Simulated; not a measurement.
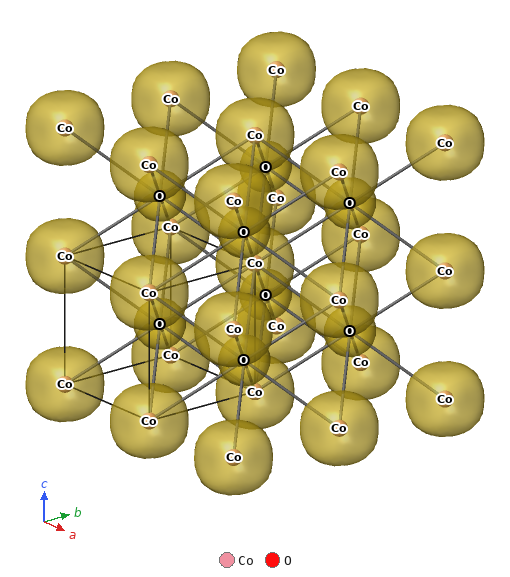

Figure. CoO. Isosurfaces of the magnetisation density (up minus down) at +0.3 (yellow) and −0.3 e/Å³ (cyan), seen at an oblique angle. Sticks mark near contacts.

Space group P4/mmm; a generated structure, not necessarily the stable one; built by placing these elements on a known structure type; computed pressure about 9 GPa in this cell; spin-polarised.

Computed with an electronic-structure code, Kohn-Sham DFT of a periodic cell, PBE, built-in PAW.

```
Co O
1.0
     0.00000    2.57053    0.00000
     0.00000    0.00000    2.57053
     2.59623    0.00000    0.00000
Co O
1 1
Direct
  0.00000 0.00000 0.00000
  0.50000 0.50000 0.50000
```

Question: Where is the spin, and how is it ordered?

Answer: The largest spin moments sit on Co: +2.5 μB in one cell of 2 atoms, with smaller moments on other sites: O (up to +0.47 μB): parallel moments (a ferromagnetic arrangement) in this solution. The cell of the calculation (2 atoms) carries 3.0 μB of net spin moment. Only one sign reaches the isovalue.

The PBE relaxation behind this (2 atoms in its input) took 2.5 s (wall time) on 2 threads of Arm Neoverse V1, with a peak memory of 0.28 GiB. The host was shared, so the time is rough. The program was a development build.
